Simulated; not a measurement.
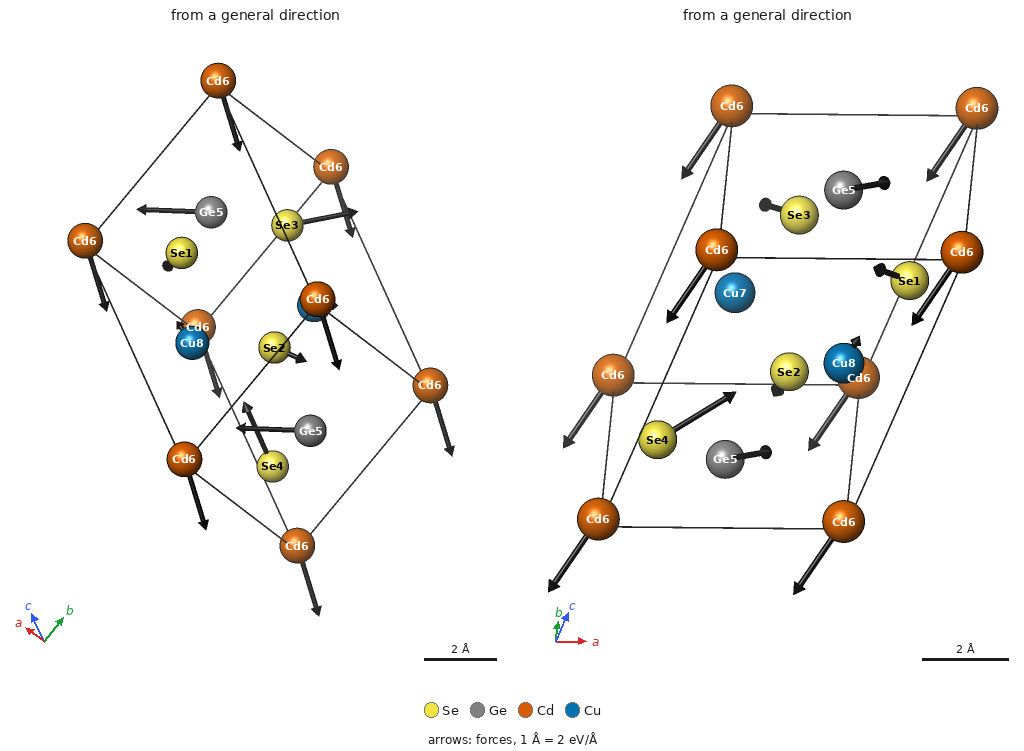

The image is a spheres-only drawing of a crystal, viewed from two general directions. The outline marks the cell (the run's own, in a reduced setting). The arrows are the computed forces on the atoms.

System: CdCu$_{2}$GeSe$_{4}$. Level of theory and settings: unnamed code, DFT, PAW plane waves, PBE, an energy cutoff of 420 eV, k-points about 0.37 Å⁻¹ apart, Fermi-Dirac smearing of 0.1 eV, no spin polarisation.

Does the picture show a structure at its energy minimum?

No. The atoms still feel forces of up to about 3.5 eV/Å, far above a usual threshold of 0.01 to 0.03 eV/Å.

The picture shows a generated cell, made by substituting some atoms of a known structure, with the atoms shaken; the geometry isn't optimised. It was the input of a calculation with the program.

Timing: the run behind this (8 atoms in its input) needed 54 s of wall time on 2 threads of Arm Neoverse N1, with a peak memory of 0.67 GiB. The host was shared, and the program was a development build.
